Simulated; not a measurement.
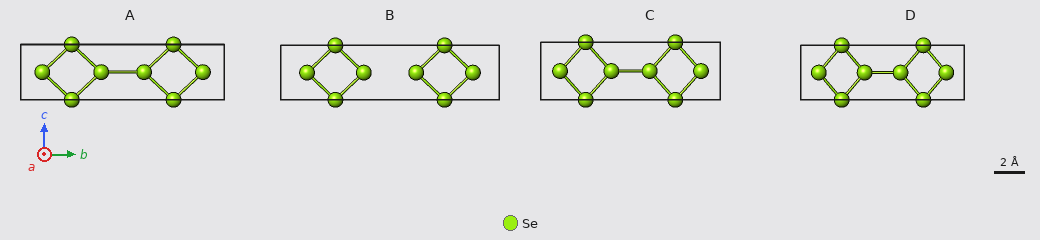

4 geometries from one relaxation of solid Se (a generated structure, set up in Cmmm) (coarse preliminary run), in shuffled order. Style: ball-and-stick. Shown: the conventional cell (2 times the calculation's cell), along the a axis. Lengths and directions refer to the drawn axes.

Computed with DFT PBE, scalar-relativistic, plane waves, PAW. Set-up: plane-wave cutoff 420 eV; k-point mesh 4 × 4 × 6; occupations gaussian; smearing width 0.1 eV; no spin polarisation; cell and atoms relaxed; force threshold 0.04 eV/Å; at most 70 steps.

Order the frames from highest to lowest energy.

D, C, A, B. They are steps 0, 2, 5, 16, at +1302 meV per atom, +292 meV per atom, +50.5 meV per atom relative to the last. The largest moves relative to the cell, 0.27 Å, are those of Se atoms. The volume changes by +51.2 %, with a 5.160 → 5.848 Å (+13.3 %), b 11.005 → 14.701 Å (+33.6 %), c 3.667 → 3.662 Å (−0.1 %). Among the contacts that change: Se–Se 3.259 → 4.579 Å, Se–Se 2.418 → 3.527 Å, Se–Se 2.186 → 2.919 Å, Se–Se 3.110 → 3.823 Å. Near contacts open: Se–Se (2.42 → 3.53 Å). Bond angles that change, for instance: Se–Se–Se 80.6° → 92.5°, Se–Se–Se 99.4° → 87.5°, Se–Se–Se 94.7° → 90.1°. The space group (tolerance 0.01 Å) goes from Cmmm (No. 65) to Pmmm (No. 47). The energy falls by 1302 meV per atom in 12 accepted moves (16 points after the start). The largest force component goes from 4 to 0.015 eV/Å. Pressure: 57.52 GPa at the start and 0.07 GPa at the end. The line search rejected the trial steps at points 7, 9 of the run, counted from 0. At 2 points the geometry stayed and the basis and grid were re-selected for the new cell (energy shift of 19.4 meV per atom at most each time).

The PBE cell relaxation behind this (6 atoms in its input) took 7.9 min (wall time) on one thread of Intel Xeon at 2.5 GHz (Skylake/Cascade Lake), with a peak memory of 0.54 GiB. The command was `dft run input.yaml --threads 1 --pin off --max-ram 2560MiB --backend cpu --events-out ev --progress --plain --runs-dir out`. The host was shared, and the program was a development build.
